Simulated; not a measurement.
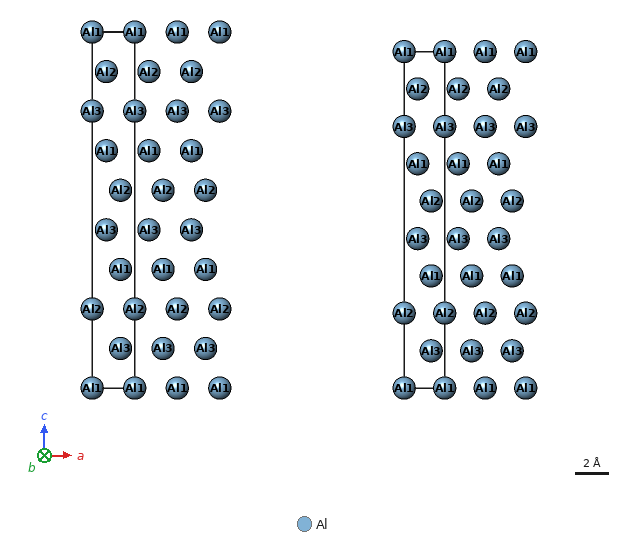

Two geometries of a crystal of Al (built on the samarium (9R)_166 type) (coarse preliminary run), drawn at one scale. One is the start of a relaxation, the other its converged end. A spheres-only model of the conventional cell (3 times the calculation's cell), repeated 3 × 1 × 1 with one cell outlined, seen along the b axis. Lengths and directions refer to the drawn axes.

The calculation used DFT PBEsol, scalar-relativistic, plane waves, PAW. Settings: plane-wave cutoff 420 eV; k-point mesh 6 × 6 × 6; occupations gaussian; smearing width 0.1 eV; no spin polarisation; cell and atoms relaxed; force threshold 0.04 eV/Å; at most 70 steps.

Question: Which of the two is the end point?

Answer: The right one is the relaxed one. Case: samarium (9R) type (R-3m, No. 166). The largest moves relative to the cell, 0.009 Å, are those of Al2 and Al3. Al3 goes along −c. The volume changes by −14.3 %, with a = b 3.016 → 2.873 Å (−4.8 %), c 21.865 → 20.663 Å (−5.5 %). Near-neighbour distances that change, for instance: Al1–Al2 2.989 → 2.825 Å, Al1–Al1 3.016 → 2.873 Å, Al2–Al3 2.989 → 2.846 Å. The space group stays R-3m (No. 166). After 3 accepted moves (4 points after the start) the energy has fallen by 87.7 meV per atom. Largest force component: 0.036 eV/Å at the start, 0.0007 eV/Å at the end. Pressure: −8.81 GPa at the start and −0.03 GPa at the end. The SCF was repeated once at an unchanged geometry on a basis and grid sized afresh for the cell, which shifted the energy by 0.3 meV per atom at most.

The PBEsol cell relaxation behind this (3 atoms in its input) took 3.6 s on one thread (processor not recorded). The program was a development build.
